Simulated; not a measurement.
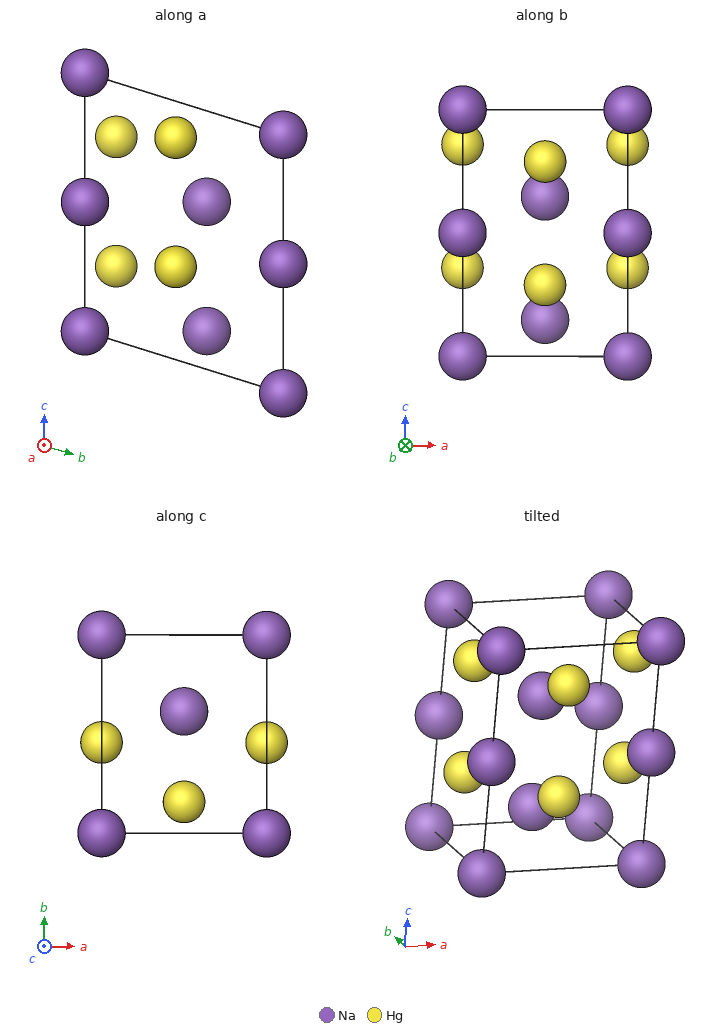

Crystal structure, spheres-only style, seen along the a axis, along the b axis, along the c axis and slightly off an axis. The frame is the unit cell; atoms at its boundary are shown with their periodic copies.

Lattice parameters: a = 4.915 Å, b = 6.184 Å, c = 7.696 Å, α = 107.36°, β = 90.05°, γ = 90.05°. Put a along x and b in the xy plane.

> Turn the picture into a POSCAR file, with free fractional coordinates to two decimals.

```
Na Hg
1.0
     4.915    0.000    0.000
    -0.006    6.184    0.000
    -0.007   -2.296    7.346
Na Hg
4 4
Direct
  0.00 0.00 0.00
  0.00 0.00 0.50
  0.50 0.61 0.15
  0.50 0.61 0.65
  0.00 0.46 0.86
  0.00 0.46 0.36
  0.50 0.16 0.29
  0.50 0.16 0.79
```

The initial geometry was a structure type filled with these elements by a generator (whether the compound takes this form wasn't checked). It is drawn as it came out of a relaxation with DFT PBE, scalar-relativistic, plane waves, PAW.

Timing: the PBE cell relaxation behind this (8 atoms in its input) took 53 s of wall time on one thread of AMD EPYC 9R45 (Zen 5), with a peak memory of 0.76 GiB. The host was shared, and the program was a development build.
